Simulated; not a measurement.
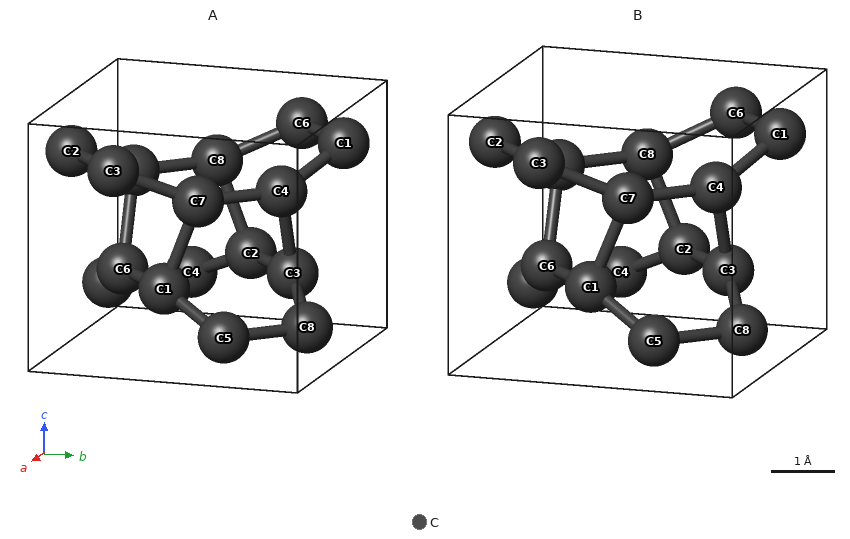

Two geometries of solid C (a generated structure, set up in I-42m) (coarse preliminary run), drawn at one scale. One is the start of a relaxation, the other its converged end. The picture is a ball-and-stick view of the conventional cell (2 times the calculation's cell), seen slightly off an axis. Lengths and directions refer to the drawn axes.

The calculation used an electronic-structure code, DFT PBE, scalar-relativistic, plane waves, PAW. Settings: plane-wave cutoff 420 eV; k-point mesh 6 × 6 × 6; occupations gaussian; smearing width 0.1 eV; no spin polarisation; cell and atoms relaxed; force threshold 0.04 eV/Å; at most 70 steps.

Which geometry has the lower energy?

Structure B is the relaxed one. After 5 accepted moves (8 points after the start) the energy has fallen by 184 meV per atom. Largest force component: 0.71 eV/Å at the start, 0.0095 eV/Å at the end. The pressure goes from 71.67 to 0.08 GPa. The line search rejected the trial step at point 3 of the run, counted from 0. The SCF was repeated twice at an unchanged geometry on a basis and grid sized afresh for the cell, which shifted the energy by 9.9 meV per atom at most. The largest moves relative to the cell, 0.030 Å, are those of 8 atoms (C1, C2, C3, C4 and others). C1 goes along [1 −1 2]. Cell: a = b 4.563 → 4.812 Å (+5.5 %), c 4.100 → 4.306 Å (+5.0 %). Volume +16.8 %. Among the contacts that change: C1–C4 1.493 → 1.579 Å, C1–C6 1.498 → 1.583 Å, C1–C7 1.597 → 1.643 Å. The space group stays I-42m (No. 121).

Cost: the PBE cell relaxation behind this (8 atoms in its input) needed 23 s of wall time on one thread of AMD EPYC 7B13 (Zen 3), with a peak memory of 0.39 GiB. Command: `dft run input.yaml --threads 1 --pin off --max-ram 2560MiB --backend cpu --events-out ev --progress --plain --runs-dir out`. The host was shared, so the time is rough. The program was a development build.
